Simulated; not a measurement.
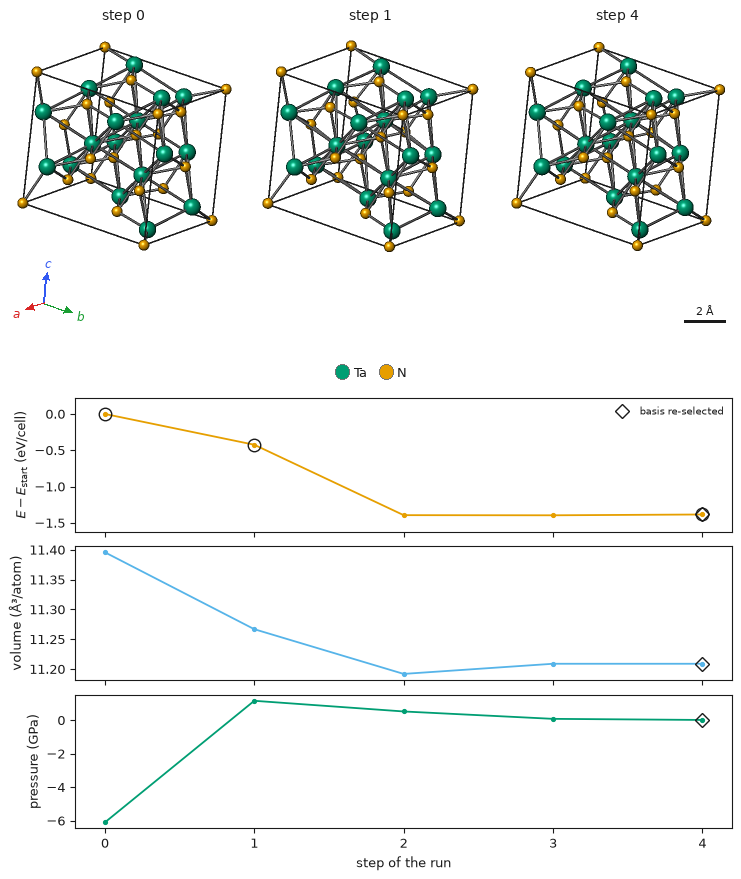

Frames of a relaxation of solid Ta$_{11}$N$_{12}$ (a generated structure, set up in P1) (coarse preliminary run), marked on the history of the run. A ball-and-stick model of the cell of the calculation, seen from a free direction.

Case: 1 of 12 Ta atoms taken out at random.

Theory: DFT PBE, scalar-relativistic, plane waves, PAW. Settings: plane-wave cutoff 420 eV; k-point mesh 2 × 2 × 2; occupations gaussian; smearing width 0.1 eV; mesh shifted by (0.5, 0.5, 0.5); no spin polarisation; cell and atoms relaxed; force threshold 0.04 eV/Å; at most 50 steps.

Describe the path.

Answer. The energy falls by 1.383 eV per cell of the calculation in 3 accepted moves (4 points after the start). Largest force component: 2.7 eV/Å at the start, 0.0096 eV/Å at the end. The pressure goes from −6.10 to 0.02 GPa. The SCF was repeated once at an unchanged geometry on a basis and grid sized afresh for the cell, which shifted the energy by 11.2 meV per cell of the calculation at most. The largest moves relative to the cell, 0.12 Å, are those of N atoms. By element the largest moves are N 0.12 Å, Ta 0.10 Å. Cell: a = c 6.574 → 6.552 Å (−0.3 %), b 6.574 → 6.553 Å (−0.3 %), α 102.0° → 102.5°, β 102.0° → 102.5°, γ 102.0° → 102.5°. Volume −1.6 %. Some distances before and after: Ta–Ta 2.913 → 3.054 Å, N–Ta 2.286 → 2.163 Å, Ta–Ta 2.902 → 3.003 Å, Ta–Ta 2.958 → 2.860 Å. Among the angles between lasting bonds that change: Ta–N–Ta 132.7° → 138.4°, Ta–N–Ta 136.7° → 131.2°, Ta–N–Ta 132.4° → 137.5°. The space group (tolerance 0.01 Å) goes from P1 (No. 1) to R32 (No. 155). Energy changes below include the shifts from bases selected anew. From step 0 to 1: an N atom moves most (0.19 Å), volume −1.1 %, energy −0.424 eV per cell of the calculation. From step 1 to 4: Ta and N atoms move most (0.08 Å), volume −0.5 %, energy −0.960 eV per cell of the calculation.

Limits of the set-up: the k-point mesh may be coarse for a cell with partly filled bands.

Run time: the PBE cell relaxation behind this (23 atoms in its input) needed 10 s of wall time on 4 threads of AMD EPYC 9R45 (Zen 5), with a peak memory of 0.95 GiB. Launch command: `dft run input.yaml --threads 4 --pin off --max-ram 9216MiB --backend cpu --events-out ev --progress --plain --runs-dir out`. The host was shared, and the program was a development build.
